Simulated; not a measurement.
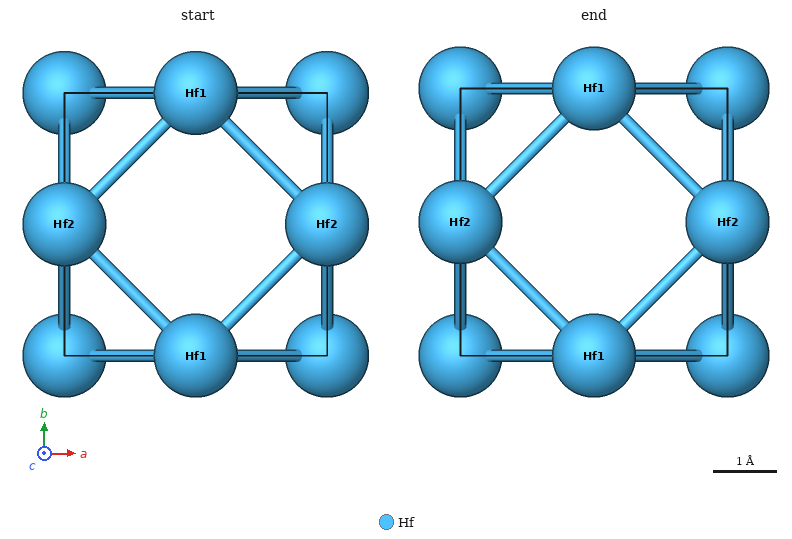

The structure of a crystal of Hf (a generated structure, set up in Pm-3m) (coarse preliminary run) before (left) and after (right) a relaxation, at one scale.

Style: ball-and-stick. Shown: the cell of the calculation, along the c axis.

Level of theory: DFT PBE, scalar-relativistic, plane waves, PAW. Settings: plane-wave cutoff 420 eV; k-point mesh 4 × 4 × 4; occupations gaussian; smearing width 0.1 eV; no spin polarisation; cell and atoms relaxed; force threshold 0.04 eV/Å; at most 70 steps.

### Describe what moved and what it gained.

Over 1 accepted move (3 points after the start) the energy falls by 14.6 meV per atom. All forces vanish by symmetry, so only the cell relaxes. The pressure goes from 3.79 to −0.05 GPa. The line search rejected the trial step at point 1 of the run, counted from 0. At 1 point the geometry stayed and the basis and grid were re-selected for the new cell (energy shift of 0.2 meV per atom at most each time). No atom moves by more than 0.005 Å relative to the cell. The drawn cell changes as follows: a = b = c 4.207 → 4.279 Å (+1.7 %); the volume changes by +5.2 %. Some distances before and after: Hf–Hf 2.975 → 3.025 Å. The space group stays Pm-3m (No. 221).

Limits of the set-up: the k-point mesh may be coarse for a cell with partly filled bands.

The PBE cell relaxation behind this (3 atoms in its input) took 14 s of wall time on one thread of Intel Xeon Platinum 8488C (Sapphire Rapids), with a peak memory of 0.37 GiB. The command was `dft run input.yaml --threads 1 --pin off --max-ram 2048MiB --backend cpu --events-out ev --progress --plain --runs-dir out`. The host was shared with other jobs. The program was a development build.
